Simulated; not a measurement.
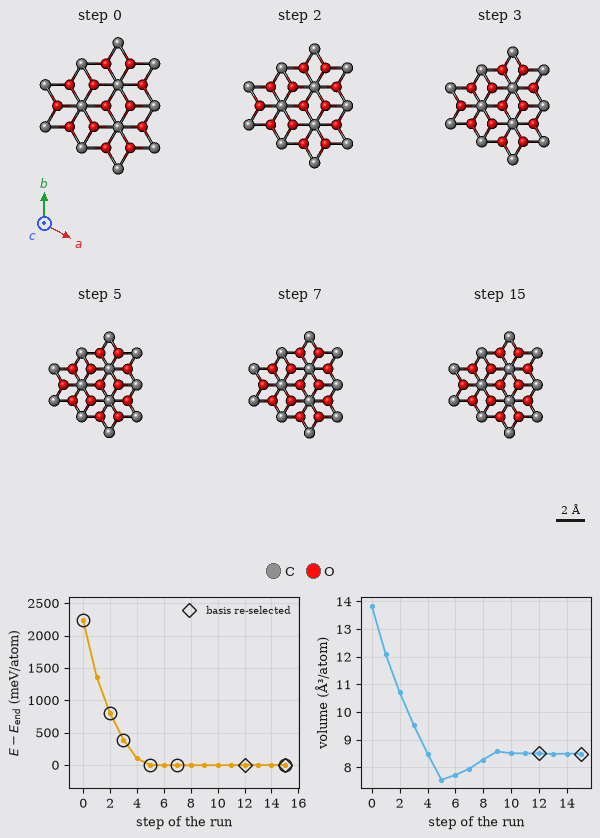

Frames of a relaxation of a crystal of CO₂ (built on the ZrS2-164 type type), marked on the history of the run. A ball-and-stick model of the atoms within 5.0 Å of the atom that moves most (axes of the cell of the calculation), seen along the c axis.

Method: DFT, PBEsol, plane waves, PAW.

The input:
```yaml
crystal:
  lattice:
    - [3.08290077, 0.0, 0.0]
    - [-1.54145039, 2.66987039, 0.0]
    - [0.0, 0.0, 5.04527524]
  atoms:
    - { symbol: C, position: [0.0, 0.0, 0.0] }
    - { symbol: O, position: [0.66666667, 0.33333333, 0.76209003] }
    - { symbol: O, position: [0.33333333, 0.66666667, 0.23790997] }
kpoints:
  mp_grid: { grid: [9, 9, 4] }
hamiltonian:
  xc: pbesol
scf:
  occupations: { method: fermi_dirac, width: 0.03 }
relax:
  f_tol: 0.01
  cell: {}
  max_steps: 120
```

Launched with:
```bash
dft run input.yaml --threads 2 --pin off --max-ram 2211MiB --backend cpu --events-out ev --progress --plain --runs-dir out
```

### What happens along the run?

The largest moves relative to the cell, 0.40 Å, are those of O2 and O3. O2 goes along +c. C stays in place. The volume changes by −38.6 %, with a = b 3.083 → 2.345 Å (−23.9 %), c 5.045 → 5.353 Å (+6.1 %). Some distances before and after: C1–O2 2.147 → 1.612 Å. The space group stays P-3m1 (No. 164). Over 13 accepted moves (15 points after the start) the energy falls by 2235 meV per atom. The largest force component goes from 3.7 to 0.00093 eV/Å. Pressure: −40.41 GPa at the start and −0.01 GPa at the end. At 2 points the geometry stayed and the basis and grid were re-selected for the new cell (energy shift of 3.3 meV per atom at most each time). Energy changes below include the shifts from bases selected anew. From step 0 to 2: O atoms move most (0.26 Å), volume −22.6 %, energy −1435 meV per atom. From step 2 to 3: O atoms move most (0.03 Å), volume −10.9 %, energy −407 meV per atom. From step 3 to 5: O atoms move most (0.02 Å), volume −20.9 %, energy −395 meV per atom. From step 5 to 7: O atoms move most (0.04 Å), volume +5.3 %, energy −2.4 meV per atom. From step 7 to 15: O atoms move most (0.06 Å), volume +6.8 %, energy +4.4 meV per atom.

```json
{"step": "0", "E − E(0), meV/atom": "0.00", "largest force component, eV/Å": "3.7114", "pressure, GPa": "-40.41", "volume, Å³/atom": "13.842", "note": ""}
{"step": "1", "E − E(0), meV/atom": "-869.89", "largest force component, eV/Å": "2.5165", "pressure, GPa": "-43.95", "volume, Å³/atom": "12.087", "note": ""}
{"step": "2", "E − E(0), meV/atom": "-1435.24", "largest force component, eV/Å": "1.1040", "pressure, GPa": "-41.05", "volume, Å³/atom": "10.718", "note": ""}
{"step": "3", "E − E(0), meV/atom": "-1842.71", "largest force component, eV/Å": "0.0665", "pressure, GPa": "-33.34", "volume, Å³/atom": "9.547", "note": ""}
{"step": "4", "E − E(0), meV/atom": "-2133.44", "largest force component, eV/Å": "0.1482", "pressure, GPa": "-20.37", "volume, Å³/atom": "8.504", "note": ""}
{"step": "5", "E − E(0), meV/atom": "-2237.47", "largest force component, eV/Å": "0.1371", "pressure, GPa": "4.48", "volume, Å³/atom": "7.555", "note": ""}
{"step": "6", "E − E(0), meV/atom": "-2239.27", "largest force component, eV/Å": "0.0175", "pressure, GPa": "0.22", "volume, Å³/atom": "7.730", "note": ""}
{"step": "7", "E − E(0), meV/atom": "-2239.84", "largest force component, eV/Å": "0.1609", "pressure, GPa": "1.15", "volume, Å³/atom": "7.955", "note": ""}
{"step": "8", "E − E(0), meV/atom": "-2239.79", "largest force component, eV/Å": "0.0075", "pressure, GPa": "0.15", "volume, Å³/atom": "8.286", "note": ""}
{"step": "9", "E − E(0), meV/atom": "-2237.91", "largest force component, eV/Å": "0.1379", "pressure, GPa": "0.50", "volume, Å³/atom": "8.578", "note": ""}
{"step": "10", "E − E(0), meV/atom": "-2238.58", "largest force component, eV/Å": "0.0030", "pressure, GPa": "-0.02", "volume, Å³/atom": "8.517", "note": ""}
{"step": "11", "E − E(0), meV/atom": "-2238.66", "largest force component, eV/Å": "0.0008", "pressure, GPa": "0.00", "volume, Å³/atom": "8.506", "note": ""}
{"step": "12", "E − E(0), meV/atom": "-2235.34", "largest force component, eV/Å": "0.0064", "pressure, GPa": "-0.82", "volume, Å³/atom": "8.506", "note": "same geometry, new basis"}
{"step": "13", "E − E(0), meV/atom": "-2235.56", "largest force component, eV/Å": "0.0013", "pressure, GPa": "0.12", "volume, Å³/atom": "8.489", "note": ""}
{"step": "14", "E − E(0), meV/atom": "-2235.49", "largest force component, eV/Å": "0.0005", "pressure, GPa": "0.00", "volume, Å³/atom": "8.498", "note": ""}
{"step": "15", "E − E(0), meV/atom": "-2235.46", "largest force component, eV/Å": "0.0009", "pressure, GPa": "-0.01", "volume, Å³/atom": "8.498", "note": "same geometry, new basis"}
```

Limits of the set-up: without a dispersion correction the spacing of layers or molecules that only dispersion holds together is unreliable.

Timing: the PBEsol relaxation behind this (3 atoms in its input) took 9.1 s of wall time on 2 threads of Arm Neoverse V2, with a peak memory of 0.3 GiB. The host was shared, and the program was a development build.
